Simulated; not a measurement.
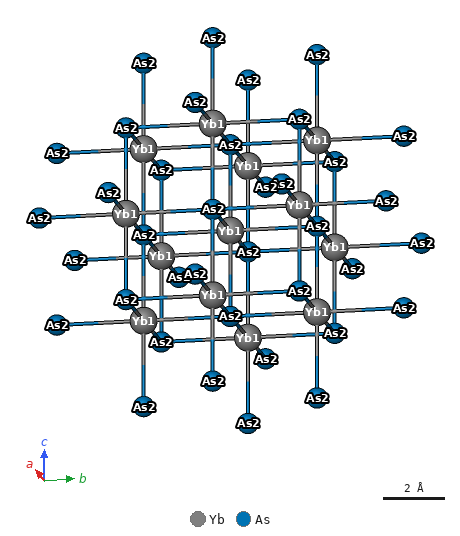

This is crystalline YbAs (built on the rocksalt type). The picture is a ball-and-stick view of the conventional cell (4 times the calculation's cell), seen from a free direction. Lengths and directions refer to the drawn axes.

The calculation used DFT PBE, scalar-relativistic, plane waves, PAW. Set-up: plane-wave cutoff 420 eV; k-point mesh 10 × 10 × 10; occupations gaussian; smearing width 0.05 eV; collinear spin.

The variant: The cell is strained by +0.5 % along [1 −1 0], −0.5 % along [1 1 0], none along the third axis (volume 0.0 %), the atoms keeping their fractional coordinates. No relaxation follows.

The input:
```yaml
crystal:
  lattice:
    - [-0.0145140882, 2.9028176407, 2.9028176407]
    - [2.9028176407, -0.0145140882, 2.9028176407]
    - [2.8883035525, 2.8883035525, 0.0]
  atoms:
    - { symbol: Yb, position: [0.5, 0.5, 0.5], spin: 0.05 }
    - { symbol: As, position: [0.0, 0.0, 0.0] }
basis:
  ecutwfc: 420
  ecutrho_ratio: 4
kpoints:
  mp_grid: { grid: [10, 10, 10] }
hamiltonian:
  xc: pbe
scf:
  occupations: { method: gaussian, width: 0.05 }
output:
  forces: true
  stress: true
  eigenvalues: true
  populations: true
magnetization:
  spin_polarized: true
```

Run as
```bash
dft run input.yaml --threads 2 --pin off --max-ram 2662MiB --backend cpu --events-out ev --progress --plain --runs-dir out
```

Question: Predict the response.

Answer: The energy changes by less than 1 meV per atom. Pressure: 0.0 GPa before, 0.0 GPa after. The principal stresses (compression positive) are 0.1 GPa along [1 1 0], −0.2 GPa along [1 −1 0], none along the third axis. All forces vanish by symmetry. The space group (tolerance 0.01 Å) goes from Fm-3m (No. 225) to Immm (No. 71).

Limits of the set-up: 4f states are treated without a Hubbard U.

Of two timed runs behind this (PBE single point; inputs of 2 atoms), the shorter took 5.5 s of wall time and the longer 22 s, on 2 threads of Arm Neoverse V2. The hosts were shared, so the times are rough. The program was a development build.
